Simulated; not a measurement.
# Two runs on WSe₂

System: WSe₂ (R3m, 3 atoms in the cell).
Method of run A: DFT, PBE, dispersion d3bj, plane waves, PAW, no spin polarisation.

The structure is a generated one, with these elements put on the sites of a known structure type; it need not be a known phase. Text and figures count atoms from 1; the logs count them from 0 in places.

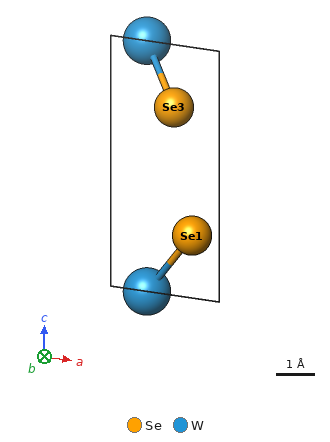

**Figure 1.** The structure as given in the input (ball-and-stick view of the cell of the calculation, along the b axis; atoms are numbered from 1 in the order of the input). Near neighbours in the crystal (not all of them lie inside the picture): Se has 3 W at 2.53 Å; W has 6 Se at 2.53 Å.

### The input, run A
```yaml
crystal:
  lattice:
    - [3.34335, 0.0, 0.0]
    - [-1.671675, 2.895431, 0.0]
    - [-1.671675, 0.965144, 6.564829]
  atoms:
    - { symbol: Se, position: [0.7497, 0.2503, 0.249] }
    - { symbol: W, position: [0.3333, 0.6667, 0.0] }
    - { symbol: Se, position: [0.5833, 0.4167, 0.75] }
  symmetry: { tolerance: 0.0003 }
kpoints:
  mp_grid: { grid: [6, 6, 6], shift: [0, 0, 0] }
magnetization:
  spin_polarized: false
scf:
  occupations: { method: cold, width: 0.2744 }
hamiltonian:
  pseudopotentials: { kind: paw }
  xc: pbe
  dispersion: d3bj
basis:
  ecutwfc: 420
output:
  forces: true
  stress: true
  eigenvalues: true
relax:
  max_steps: 40
  cell: {}
```

Launched with:
```bash
dft run input.yaml --threads 1 --pin off --max-ram 2560MiB --backend cpu --events-out ev --progress --plain --runs-dir out
```

Hardware: 1 thread of an x86-64 CPU, shared host.

### Output, shortened to warnings, some set-up lines, iterations and results (run A)
```
Warning: the atoms were moved onto the symmetric positions of the space group found under crystal.symmetry.tolerance 3.0e-4 (fractional; no operation is sought that the atoms, as they stand in a round, miss by more than twice it, and no atom is moved by as much as it), and the run uses the moved positions. Before a round's move an operation carried an atom to 4.46e-4 Å from where it should land, …
Basis set: ecut = 420 eV, 1251 PW (Γ), exchange–correlation on 48×48×96 points (8 copies of the dense FFT grid, shifted against one another)
Symmetry: 6 space group operations
k-points: 32 of 216 (time reversal used)
Initial density: superposition of atomic densities (neutral atoms: chi_scale 0, normalization atom), corrected by the library's trained network
[...]
SCF iter   1: F=—  HF=-21325.921542 eV  |F-HF|=—  |Δ(HF+E_count)|=         —  Δρ=4.26e-3  dr2=3.50e-3  ethr=1.77e-3  ⟨swp⟩=5.0  Hψ=3471  notcnv=0
SCF iter   2: F=—  HF=-21325.926324 eV  |F-HF|=—  |Δ(HF+E_count)|=   4.24e-3  S|Δr|=   1.37e-3  Δρ=2.42e-3  dr2=9.21e-4  ethr=7.61e-6  ⟨swp⟩=2.3  Hψ=1639  notcnv=0
SCF iter   3: F=—  HF=-21325.928374 eV  |F-HF|=—  |Δ(HF+E_count)|=   2.10e-3  S|Δr|=   1.35e-4  Δρ=4.87e-4  dr2=1.78e-4  ethr=2.00e-6  ⟨swp⟩=2.0  Hψ=1192  notcnv=0
SCF iter   4: F=—  HF=-21325.928668 eV  |F-HF|=—  |Δ(HF+E_count)|=   5.09e-5  S|Δr|=   6.20e-4  Δρ=8.37e-5  dr2=4.44e-6  ethr=3.88e-7  ⟨swp⟩=2.0  Hψ=1105  notcnv=0
SCF iter   5: F=—  HF=-21325.928631 eV  |F-HF|=—  |Δ(HF+E_count)|=   4.96e-6  S|Δr|=   1.06e-4  Δρ=2.90e-5  dr2=5.84e-7  ethr=9.66e-9  ⟨swp⟩=2.0  Hψ=1587  notcnv=0
[... 68 lines ...]
SCF iter  10: F=—  HF=-21325.999291 eV  |F-HF|=—  |Δ(HF+E_count)|=  7.82e-10  S|Δr|=  5.41e-10  Δρ=1.31e-6  dr2=9.48e-10  ethr=1.00e-12  ⟨swp⟩=3.2  Hψ=2148  notcnv=0
SCF iter  11: F=—  HF=-21325.999291 eV  |F-HF|=—  |Δ(HF+E_count)|=  2.40e-10  S|Δr|=  1.17e-10  Δρ=5.47e-7  dr2=3.03e-10  ethr=1.00e-12  ⟨swp⟩=2.0  Hψ=1600  notcnv=0
SCF iter  12: F=-21325.999291 eV  HF=-21325.999291 eV  |F-HF|=2.55e-11  |Δ(HF+E_count)|=  1.67e-10  S|Δr|=  3.53e-11  Δρ=1.40e-7  dr2=1.64e-11  ethr=1.00e-12  ⟨swp⟩=4.9  …
SCF 6 converged in 12 iterations: F = -21325.999291 eV  dr2 = 1.64e-11
relax step   6: F+E_penalty+E_count = -21325.99929280 eV  Δ(F+E_penalty+E_count) = +6.976e-4 eV  max|allowed force component| = 2.540e-3 eV/Å  Δτ_max = 0.0000 Å  P = -0.011 …
basis re-selected at this cell: Δ(F+E_penalty+E_count) = +6.976e-4 eV, ΔP = -0.001 GPa vs the last step (what re-selecting the basis moved, of the pressure what is left beyond the Pulay correction that the steps carried, after the strain that the cell walked since its last selection, with what the …
SCF converged after 12 iterations
Stability not checked: this state was not tested for a lower state beside it, because cold or Methfessel-Paxton smearing, or corrected tetrahedra, fill the levels in a way that the test cannot read (fill_not_monotonic; see scf.lower_state_search)
Free energy (F): -21325.999291 eV
F+E_penalty+E_count: -21325.999293 eV  (lagrangian_ev)
Harris-Foulkes:  -21325.999291 eV  (|F-HF|=2.55e-11)
Internal energy: -21325.999291 eV  (E = F + TS)
E sigma→0 (E₀):  -21325.999291 eV
Entropy (-TS):   0.000000 eV (0.000 meV/atom)
Fermi energy:    13.937527 eV
Smearing:        width narrowed from 0.2744 eV (input) to 0.1350 eV after iteration 6, whose occupations did not sum to the number of electrons (Fermi level in a gap)
Step filling:    the computed levels leave a gap of 0.9380 eV = 6.9 smearing widths at the electron count; against every level under it full and every level over it empty, smearing changes F+E_penalty+E_count by +1.92e-7 meV and its σ→0 estimate by -3.15e-6 meV
--- Per-component energies (eV) ---
  E_band       = -824.245226
  E_kinetic    = 689.946958
  E_local      = -5528.383525  (includes V_loc(G=0)·N_el)
  E_nonlocal   = -1189.833364
  E_hartree    = 2664.529377
  E_xc         = -476.748352
  E_vxc        = -437.091387  (∫ρ·V_xc dr)
  E_paw        = -12385.549938  (= ΣΔE_a)
  E_vpaw       = 312.058420  (= ΣTr[D̂ρ^β])
  E_aug_tail   = -0.001251  (compensation charges beyond the density's cutoff)
  E_ewald      = -5098.531773
  E_disp       = -1.427424  (pairwise vdW)
  E_smearing   = 0.000000  (= −TS)
  E_closure    = 0.000000  (closes the sum)
  E_count      = -0.000001  (occupations off the electron count; not in F)
  Σ components = -21325.999291   (vs F -21325.999291, Δ=0.00e0)
--- Forces (eV/Å), atoms counted from 1 ---
[...]
```

The input of run B differs as follows (lines with − go, lines with + come):
```diff
-  occupations: { method: cold, width: 0.2744 }
+  occupations: { method: tetrahedron }
-  dispersion: d3bj
```

Predict how the results change.

The total energies belong to different models, so their difference says nothing on which is more stable or more accurate. The gap on the mesh goes from 0.94 to 1.51 eV. The volume per atom goes from 19.84 to 24.55 Å³.

### Output, shortened to warnings, some set-up lines, iterations and results (run B)
```
Warning: relax: with tetrahedron occupations the Hellmann–Feynman forces and the energy need not agree along the walk (scf.occupations.method in the input reference, under Limitations); prefer a smearing scheme for the relaxation and re-run the relaxed geometry with tetrahedron occupations for the final energies/DOS
Warning: output.forces, output.stress, relax.cell or npt_langevin: where a Kohn–Sham band that disperses or a degenerate level is filled in part under the method tetrahedron, the forces or the stress that this run publishes need not agree with its energy (scf.occupations.method in the input reference, under Limitations); prefer a smearing scheme for the forces or the stress
Warning: the atoms were moved onto the symmetric positions of the space group found under crystal.symmetry.tolerance 3.0e-4 (fractional; no operation is sought that the atoms, as they stand in a round, miss by more than twice it, and no atom is moved by as much as it), and the run uses the moved positions. Before a round's move an operation carried an atom to 4.46e-4 Å from where it should land, …
Basis set: ecut = 420 eV, 1251 PW (Γ), exchange–correlation on 48×48×96 points (8 copies of the dense FFT grid, shifted against one another)
Symmetry: 6 space group operations
k-points: 32 of 216 (time reversal used)
Initial density: superposition of atomic densities (neutral atoms: chi_scale 0, normalization atom), corrected by the library's trained network
[...]
SCF iter   1: F=—  HF=-21324.604599 eV  |F-HF|=—  |Δ(HF+E_count)|=         —  Δρ=4.26e-3  dr2=3.45e-3  ethr=1.77e-3  ⟨swp⟩=6.3  Hψ=3730  notcnv=0
SCF iter   2: F=—  HF=-21324.608847 eV  |F-HF|=—  |Δ(HF+E_count)|=   4.25e-3  Δρ=2.42e-3  dr2=9.22e-4  ethr=7.50e-6  ⟨swp⟩=2.4  Hψ=1720  notcnv=0  defer=32
SCF iter   3: F=—  HF=-21324.610957 eV  |F-HF|=—  |Δ(HF+E_count)|=   2.11e-3  Δρ=4.64e-4  dr2=1.58e-4  ethr=2.01e-6  ⟨swp⟩=2.9  Hψ=1358  notcnv=0  defer=32
SCF iter   4: F=—  HF=-21324.610997 eV  |F-HF|=—  |Δ(HF+E_count)|=   3.98e-5  Δρ=8.30e-5  dr2=4.57e-6  ethr=3.44e-7  ⟨swp⟩=2.0  Hψ=1216  notcnv=0  defer=32
SCF iter   5: F=—  HF=-21324.611000 eV  |F-HF|=—  |Δ(HF+E_count)|=   3.30e-6  Δρ=2.84e-5  dr2=5.47e-7  ethr=9.93e-9  ⟨swp⟩=2.3  Hψ=1706  notcnv=0  defer=32
[... 173 lines ...]
SCF iter   8: F=—  HF=-21324.662260 eV  |F-HF|=—  |Δ(HF+E_count)|=  2.80e-10  Δρ=4.49e-7  dr2=7.30e-10  ethr=2.79e-12  ⟨swp⟩=2.7  Hψ=1146  notcnv=0
SCF iter   9: F=—  HF=-21324.662260 eV  |F-HF|=—  |Δ(HF+E_count)|=  2.15e-10  Δρ=1.70e-7  dr2=1.31e-10  ethr=1.59e-12  ⟨swp⟩=3.0  Hψ=1409  notcnv=0
SCF iter  10: F=-21324.662260 eV  HF=-21324.662260 eV  |F-HF|=0.00e0  |Δ(HF+E_count)|=  5.82e-11  Δρ=1.88e-8  dr2=4.06e-13  ethr=1.00e-12  ⟨swp⟩=5.5  Hψ=4675  notcnv=0
SCF 15 converged in 10 iterations: F = -21324.662260 eV  dr2 = 4.06e-13
relax step  15: F+E_penalty+E_count = -21324.66226044 eV  Δ(F+E_penalty+E_count) = -4.606e-4 eV  max|allowed force component| = 6.605e-3 eV/Å  Δτ_max = 0.0000 Å  P = -0.008 …
basis re-selected at this cell: Δ(F+E_penalty+E_count) = -4.606e-4 eV, ΔP = -0.003 GPa vs the last step (what re-selecting the basis moved, of the pressure what is left beyond the Pulay correction that the steps carried, after the strain that the cell walked since its last selection, with what the …
SCF converged after 10 iterations
Stability not checked: this state was not tested for a lower state beside it, because cold or Methfessel-Paxton smearing, or corrected tetrahedra, fill the levels in a way that the test cannot read (fill_not_monotonic; see scf.lower_state_search)
Free energy (F): -21324.662260 eV
Harris-Foulkes:  -21324.662260 eV  (|F-HF|=0.00e0)
Internal energy: -21324.662260 eV  (E = F + TS)
E sigma→0 (E₀):  -21324.662260 eV
Fermi energy:    9.562954 eV
--- Per-component energies (eV) ---
  E_band       = -982.215357
  E_kinetic    = 687.600530
  E_local      = -7785.023102  (includes V_loc(G=0)·N_el)
  E_nonlocal   = -1189.868775
  E_hartree    = 3714.352940
  E_xc         = -475.622412
  E_vxc        = -435.536851  (∫ρ·V_xc dr)
  E_paw        = -12385.599976  (= ΣΔE_a)
  E_vpaw       = 311.908213  (= ΣTr[D̂ρ^β])
  E_aug_tail   = -0.001245  (compensation charges beyond the density's cutoff)
  E_ewald      = -3890.500220
  E_smearing   = -0.000000  (= −TS)
  E_closure    = 0.000000  (closes the sum)
  Σ components = -21324.662260   (vs F -21324.662260, Δ=0.00e0)
--- Forces (eV/Å), atoms counted from 1 ---
  atom   1  Se     0.00000000    -0.00000000    -0.00660518
  atom   2  W      0.00000000     0.00000000     0.00231387
  atom   3  Se     0.00000000     0.00000000     0.00429130
  max |Σ_I F_I| component: 2.00e-8 eV/Å
--- Stress (GPa, compression-positive) ---
        0.009526       0.000000      -0.000000
       -0.000000       0.009526      -0.000000
       -0.000000      -0.000000      -0.043450
  P = ⅓ Tr σ = -0.0081 GPa (-0.081 kbar)
--- Relaxed structure (13 steps of the walk, 12 accepted, 2 SCFs on fresh bases) ---
  F+E_penalty+E_count = -21324.66226044 eV   max|allowed force component| = 6.605e-3 eV/Å   (the final SCF, on the basis selected at the relaxed cell)
  cell:  # Å, volume = 73.6419 Å³
    - [3.3202672593112017, 1.4187500009762078e-31, 5.7129066407146195e-25]
    - [-1.6601336296556009, 2.8754357939172333, -7.300100179672489e-8]
[...]
```

### The two runs side by side

```tsv
quantity	run A	run B
outcome	converged	converged
free energy per atom (eV)	−7108.6664	−7108.2208
gap on the mesh (eV)	0.94	1.51
pressure (GPa)	−0.01	−0.01
volume per atom (Å³)	19.84	24.55
largest force (eV/Å)	0.003	0.007
irreducible k-points	32	32
SCF iterations	–	153
wall time (shared host)	47 s	1.8 min
```

For both runs: Warnings: the structure was made exactly symmetric. Spin–orbit coupling is left out, which matters for W.
